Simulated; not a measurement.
## Electronic structure of BAs in real space

The calculation's input:

```
crystal:
  lattice:
    - [3.2351661203, 0.0, 0.0]
    - [0.0, 3.2759485489, 0.0]
    - [0.0, 0.0, 8.2451996624]
  atoms:
    - { symbol: B, position: [0.5, 0.5, 0.1752739] }
    - { symbol: B, position: [0.5, 0.5, 0.8247261] }
    - { symbol: B, position: [0.0, 0.0, 0.5] }
    - { symbol: As, position: [0.5, 0.0, 0.3244666788] }
    - { symbol: As, position: [0.0, 0.5, 0.0] }
    - { symbol: As, position: [0.5, 0.0, 0.6755333212] }
basis:
  ecutwfc: 420
kpoints:
  mp_grid: { grid: [12, 12, 6] }
hamiltonian:
  xc: pbe
scf:
  occupations: { method: gaussian, width: 0.1 }
output:
  forces: true
  stress: true
  eigenvalues: true
  write_density: true
  write_potential: true
  elf: true
  volumetric_format: npy
relax:
  adjacent_minimum: "off"
  f_tol: 0.01
  max_steps: 80
  cell: { stress_tol: 0.05 }
```

Command:

```sh
dft run input.yaml --threads 1 --pin off --max-ram 2048MiB --backend cpu --events-out ev --progress --plain --runs-dir out
```

Below, planes, directions and counts refer to the conventional cell (a = 3.23 Å, b = 3.29 Å, c = 8.22 Å, α = 90.00°, β = 90.00°, γ = 90.00°).

The fields are those of the relaxed geometry.

Space group Pmmm; a structure generated by program, which may or may not match a known phase.

All numbers below come from DFT PBE, scalar-relativistic, plane waves, PAW.

Core electrons are frozen (PAW), and the valence fields are smoothed inside the atomic spheres.

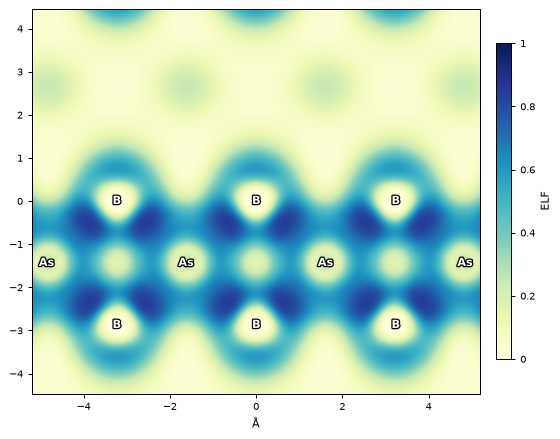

Figure 1. ELF on the (010) plane of the conventional cell.

### What do the fields say about this system?

- The section cuts through B and As sites.
- B–As (2.16 Å): the ELF peaks at about 0.85 between the atoms.

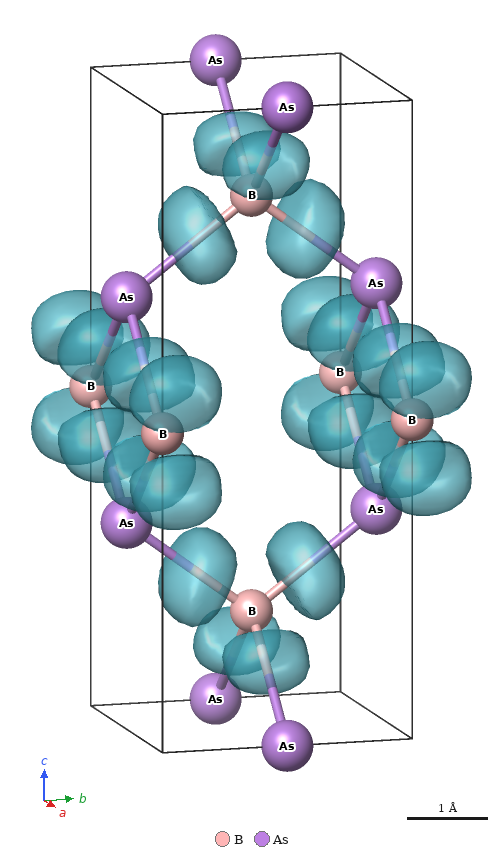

Figure 2. Isosurface of the ELF at 0.7 (cyan), seen slightly off an axis. Only the valence region is drawn (cores and ρ < 0.01 e/Å³ removed). Sticks mark near contacts.

### Where are the electrons localised?

At this value the surface marks out twelve regions between bonded As–B atoms, counted in one cell of 6 atoms. Any copies at cell faces, edges or corners count once. Profiles from the grid: B–As (2.05 Å): the ELF peaks at about 0.90 between the atoms.

### Does the calculation make it a metal, or give it a gap?

It has no gap at the Fermi level in this calculation.

Timing: the PBE cell relaxation behind this (6 atoms in its input) took 2.5 min of wall time on one thread of Intel Xeon Platinum 8488C (Sapphire Rapids), with a peak memory of 0.7 GiB. The host was shared with other jobs. The program was a development build.
